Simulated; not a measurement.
The cell of ThCl4 in space group I4_1/amd. Origin of the cell: the end point of a relaxation with the program, DFT r2SCAN, scalar-relativistic, plane waves, PAW.

```cif
data_structure
_symmetry_space_group_name_H-M 'I4_1/amd:1'
_symmetry_Int_Tables_number 141
_cell_length_a 8.5184
_cell_length_b 8.5184
_cell_length_c 7.6376
_cell_angle_alpha 90.000
_cell_angle_beta 90.000
_cell_angle_gamma 90.000
_cell_volume 554.21
loop_
_atom_site_label
_atom_site_type_symbol
_atom_site_symmetry_multiplicity
_atom_site_Wyckoff_symbol
_atom_site_fract_x
_atom_site_fract_y
_atom_site_fract_z
_atom_site_occupancy
Th1 Th 4 a 0.00000 0.00000 0.00000 1
Cl1 Cl 16 h 0.00000 0.31348 0.92746 1
```

At each point the valence sum V of a Li+ ion is computed from the anions within 5 Å (s = exp((R0 − d)/b), R0 fitted to published crystal structures with b = 0.37 Å; R0: Li+–Cl 1.904 Å). Points too close to the other cations are excluded (2.3 Å from Th). Li+ is a guest here, not part of the formula. This is an empirical screen for pathways, not an energy calculation.

Along which directions could Li+ move by this screen?

From a mismatch of about 0.15 v.u. the regions form one-dimensional channels along [001]. From a mismatch of about 0.25 v.u. the regions form a three-dimensional network. These are grid estimates, good to about 0.1 v.u.

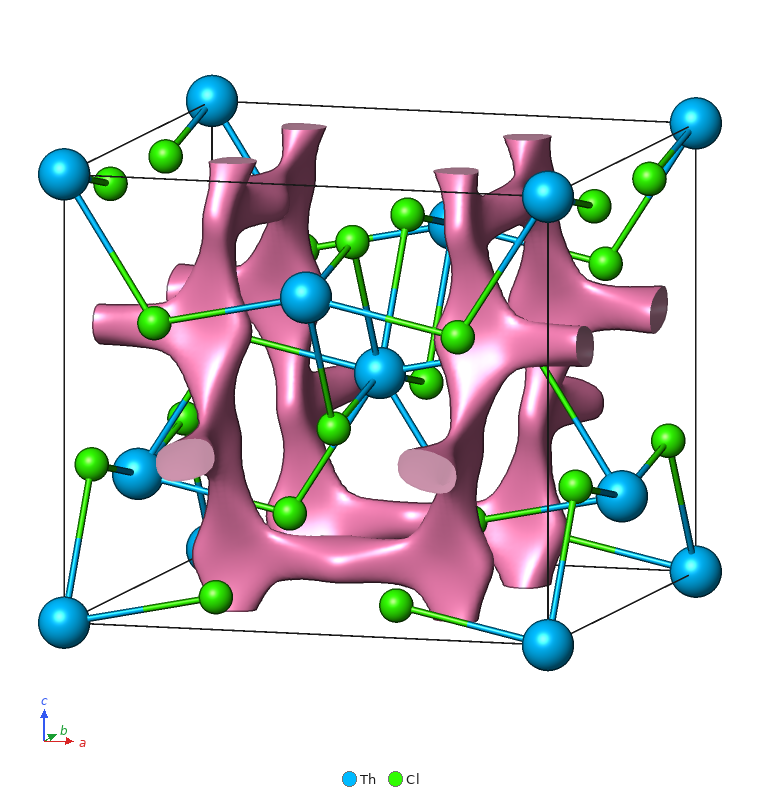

Bond-valence mismatch map for Li+ in ThCl4 (I4_1/amd): the pink surface encloses the points where |V − 1| < 0.3 v.u. (1×1×1 cells, view slightly off an axis). Pale faces close the region where the drawn box cuts it. At this level they form a three-dimensional network.

Cost: the r2SCAN elastic-constant run behind this (10 atoms in its input) took 3.4 min on 8 threads (processor not recorded). The program was a development build.
